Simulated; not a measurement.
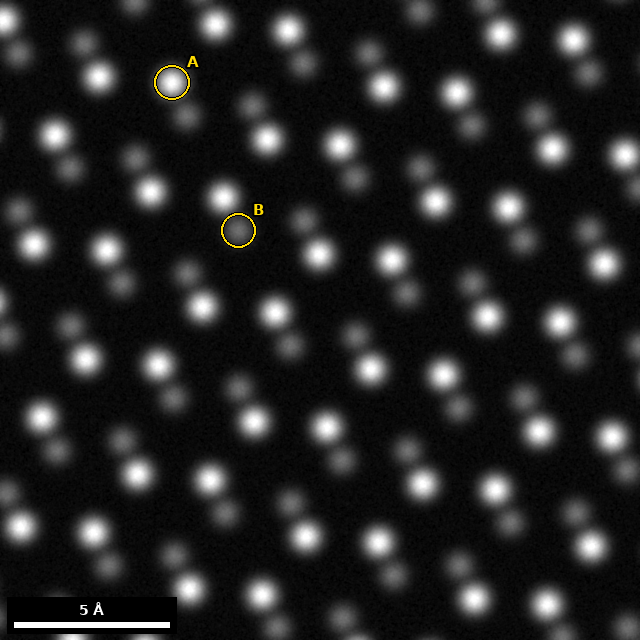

Z-contrast image of TbGa (Cmcm, No. 63) along [110]. Simulated incoherent Z contrast: every atom adds Z^1.8 spread by a probe of 0.64 Å full width; channelling and multiple scattering are left out. The display is stretched by a gamma of 0.65; percentages refer to the linear signal. Shot noise was added. Model: the geometry relaxed with DFT PBE, scalar-relativistic, plane waves, PAW.

```
CELL_PARAMETERS angstrom
4.37305 0.00000 0.00000
0.00000 10.93764 0.00000
0.00000 0.00000 4.12464
ATOMIC_POSITIONS crystal
Tb 0.00000 0.13989 0.75000
Tb 0.50000 0.36011 0.25000
Ga 0.00000 0.42573 0.75000
Ga 0.50000 0.07427 0.25000
Tb 0.50000 0.63989 0.75000
Tb 0.00000 0.86011 0.25000
Ga 0.50000 0.92573 0.75000
Ga 0.00000 0.57427 0.25000
```

### What lies under each ring?

A: Tb (1 Tb per 5.89 Å along the beam; the brightest kind). B: Ga (1 Ga per 5.89 Å along the beam; about 25 % of the brightest peak). Brightness is counted from the darkest point of the image.

Time and hardware: the PBE cell relaxation behind this (4 atoms in its input) needed 8.6 min of wall time on 2 threads of Arm Neoverse N1. The host was shared, so the time is rough. The program was a development build.
